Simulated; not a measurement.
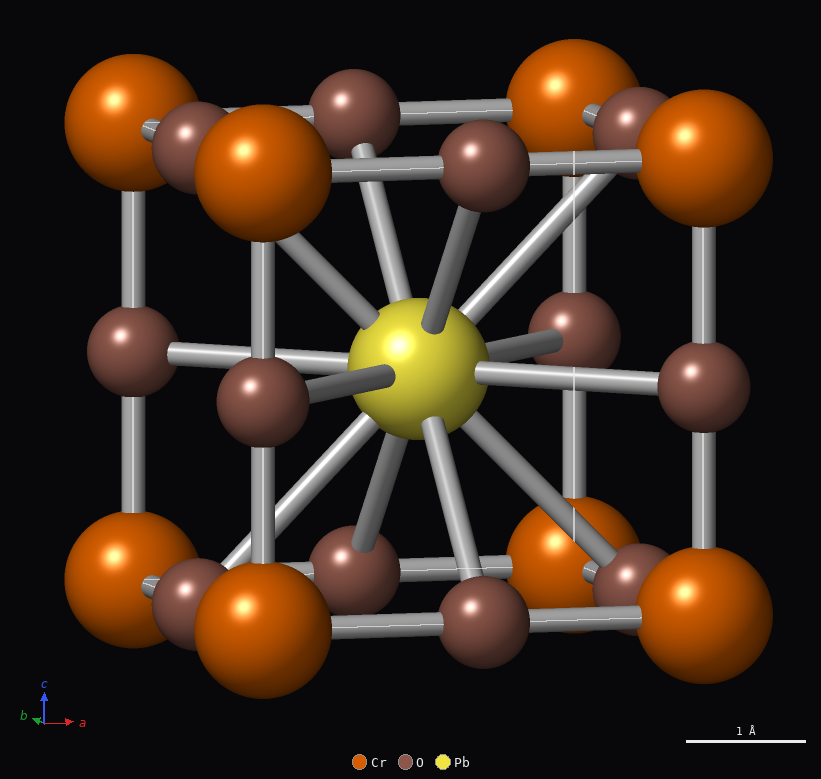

The image is a ball-and-stick drawing of a crystal, viewed slightly off an axis. The frame is the conventional unit cell; atoms at its boundary are shown with their periodic copies. Cell: a = 3.87 Å, b = 3.87 Å, c = 3.87 Å, α = 90.00°, β = 90.00°, γ = 90.00°.

Where the cell comes from: a generated cell, made by putting these elements into a known structure type (the compound may or may not exist in this form). No relaxation was applied. It went into a calculation with the program.

Caption:

Chemical formula CrPbO3. Space group Pm-3m (No. 221), lattice primitive cubic. The structure is of the kind named cubic perovskite. Cell content 1 Cr, 1 Pb, 3 O; Z = 1. With all contacts inside bonding distance counted, the coordination numbers are Cr 6, Pb 12 and O 6.

Computed with DFT, PAW plane waves, r2SCAN+U. Settings: an energy cutoff of 500 eV, k-points about 0.27 Å⁻¹ apart, Fermi-Dirac smearing of 0.1 eV, U_eff = 5.44 eV on Cr d, collinear spins.

Which atoms carry magnetic moments in this run, and how do they order?

The state reached is ferromagnetic. Sizes: Cr 2.3 μB; net moment 4.1 μB in the run's cell of 10 atoms.

Predict the gap.

A metal: bands cross the Fermi level.

What does a Bader analysis give?

Cr +2.04 e; Pb +1.53 e; O -1.19 e.

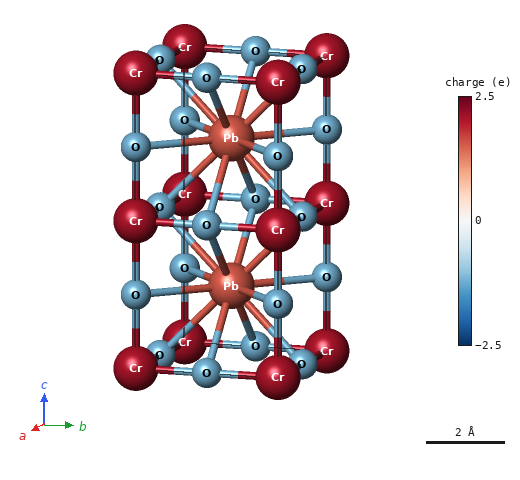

The atoms coloured by those charges. The run's cell of 10 atoms is drawn, so axes and origin can differ from the first picture.

Does this geometry sit at a stationary point of the energy?

No. All forces vanish to within 0.01 eV/Å. The pressure is 3.6 GPa, so the cell would expand.

The run behind this (10 atoms in its input) took 74 s (wall time) on 2 threads (processor not recorded). The program was a development build.
